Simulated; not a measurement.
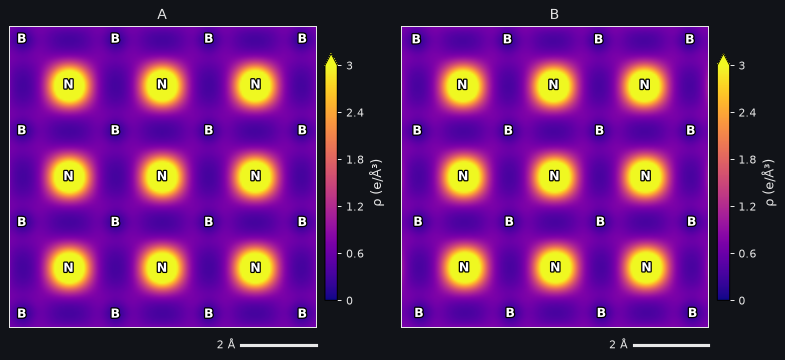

BN. The valence electron density of two cells that differ in size and shape, on the (101) plane of each (indices in the axes of the calculation cell), at one length scale and on one colour scale; one has 5.3 and the other 5.5 Å³ an atom.

The calculation used DFT, PBE, plane waves, PAW.

Core electrons are frozen (PAW), and the valence fields are smoothed inside the atomic spheres.

The larger cell:

```cif
data_structure
_symmetry_space_group_name_H-M 'P 1'
_symmetry_Int_Tables_number 1
_cell_length_a 2.5186
_cell_length_b 2.5186
_cell_length_c 2.5186
_cell_angle_alpha 58.701
_cell_angle_beta 58.701
_cell_angle_gamma 58.701
_cell_volume 10.96
loop_
_atom_site_label
_atom_site_type_symbol
_atom_site_fract_x
_atom_site_fract_y
_atom_site_fract_z
_atom_site_occupancy
B1 B 0.00000 0.00000 0.00000 1
N1 N 0.50000 0.50000 0.50000 1
```

The smaller cell: a = 2.457 Å, b = 2.457 Å, c = 2.469 Å, α = 59.83°, β = 59.83°, γ = 60.33°.

Question: Which is the denser cell? Describe the effect of the change.

Answer: Panel B is the smaller cell, by 4 % in volume. From the larger cell to the smaller, the shortest B–N contact goes from 1.76 to 1.73 Å, and the density at its midpoint from 0.88 to 0.95 e/Å³; the pressure goes from −7 to 8 GPa; the Kohn–Sham gap goes from 0.80 eV to 1.1 eV.

Of two timed runs behind this (PBE single point; inputs of 2 atoms), the shorter took 1.1 s of wall time and the longer 1.3 s, on 4 threads of Arm Neoverse N1. Launch command: `dft run input.yaml --threads 4 --pin off --max-ram 4608MiB --backend cpu --events-out ev --progress --plain --runs-dir out`. The hosts were shared, and the program was a development build.
